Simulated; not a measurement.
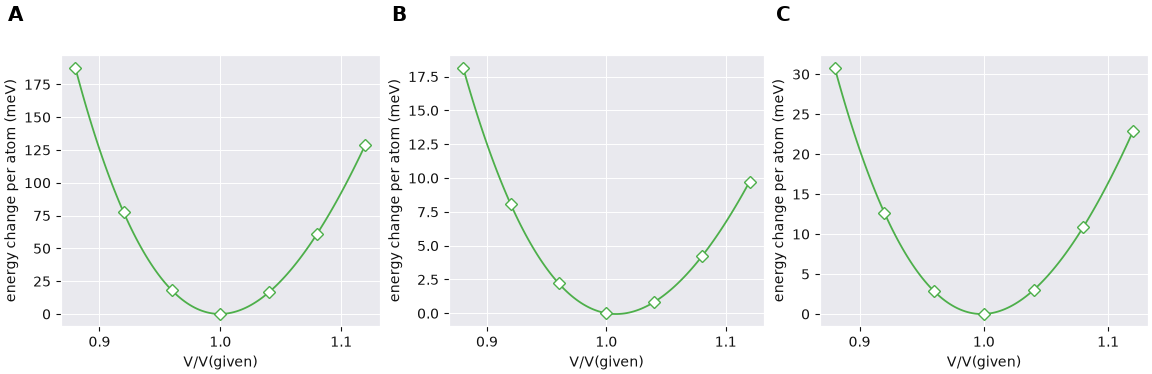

Each panel shows the energy change per atom against V/V(given) for one of these solids: Ca, Fd-3m (No. 227), 92.1 Å³/atom; Sr, P6_3/mmc (No. 194), 56.8 Å³/atom; Ta, Fm-3m (No. 225), 19.4 Å³/atom.

Method: plane-wave DFT, scalar-relativistic PAW made under PBE with cores redone for the functional, no dispersion; the given relaxed cell is scaled uniformly, energy at zero smearing counts from the unscaled cell, pressure at the given Fermi-Dirac smearing is positive in compression. Level: BLYP, no spin polarisation.

### Match the panels to the solids.

A is Ta (energy change per atom from 0 meV to 188 meV, V0 19.39 Å³/atom, B0 177 GPa); B is Ca (energy change per atom from 0.00 meV to 18.16 meV, V0 92.89 Å³/atom, B0 3.2 GPa); C is Sr (energy change per atom from 0.00 meV to 30.82 meV, V0 56.65 Å³/atom, B0 10.3 GPa).

Time and hardware: 21 timed runs behind this (BLYP equation of state) took 0.97 to 3.6 s of wall time each (median 1.9 s), on 2 threads of Arm Neoverse V2 or Intel Xeon Platinum 8259CL (Skylake/Cascade Lake), where recorded. Some hosts were shared, so the times are rough. The program was a development build.
